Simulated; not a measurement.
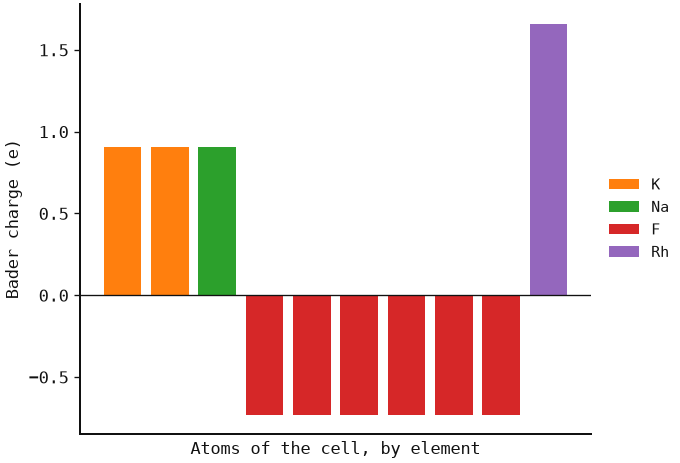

Bader charges of the atoms (positive: electrons lost).

The input:

```
crystal:
  lattice:
    - [0.0, 4.194697, 4.194697]
    - [4.194697, 0.0, 4.194697]
    - [4.194697, 4.194697, 0.0]
  atoms:
    - { symbol: Na, position: [0.5, 0.5, 0.5] }
    - { symbol: Rh, position: [0.0, 0.0, 0.0] }
    - { symbol: K, position: [0.25, 0.25, 0.25] }
    - { symbol: K, position: [0.75, 0.75, 0.75] }
    - { symbol: F, position: [0.766, 0.234, 0.234] }
    - { symbol: F, position: [0.234, 0.766, 0.234] }
    - { symbol: F, position: [0.234, 0.766, 0.766] }
    - { symbol: F, position: [0.766, 0.234, 0.766] }
    - { symbol: F, position: [0.234, 0.234, 0.766] }
    - { symbol: F, position: [0.766, 0.766, 0.234] }
  symmetry: { tolerance: 0.0003 }
kpoints:
  mp_grid: { grid: [5, 5, 5], shift: [0, 0, 0] }
  band_path:
    path:
      - [0.0, 0.0, 0.0]
      - [0.5, 0.0, 0.5]
      - [0.625, 0.25, 0.625]
      - [0.375, 0.375, 0.75]
      - [0.0, 0.0, 0.0]
      - [0.5, 0.5, 0.5]
      - [0.5, 0.25, 0.75]
      - [0.5, 0.0, 0.5]
    npoints: 8
magnetization:
  spin_polarized: false
scf:
  occupations: { method: fermi_dirac }
  lower_state_search: "off"
  max_iter: 200
hamiltonian:
  pseudopotentials: { kind: paw }
  xc: r2scan
basis:
  ecutwfc: 500
  fft_grid_basis: typed
output:
  forces: true
  stress: true
  eigenvalues: true
  bader: true
  populations: true
  elf: true
  write_potential: true
  volumetric_format: npy
  dos:
    e_range: [-12, 8]
    de: 0.05
    projected: { site_lists: { F: [F], K: [K], Na: [Na], Rh: [Rh] } }
checkpoint:
  read: saved_state
```

Q: What are the charges by element?

A: The Bader charges are Rh +1.66 e, K +0.91 e, Na +0.91 e and F −0.73 e. Summed over the cell, K gives up most (1.8 e) and F takes most (4.4 e).

The structure was built from a prototype or by substitution, so it need not be a known phase. The atoms aren't at rest in this cell (largest force 0.4 eV/Å), so the relaxed material can differ.

Run time: the run behind this (10 atoms in its input) needed 1.8 min on one thread (processor not recorded). The program was a development build.
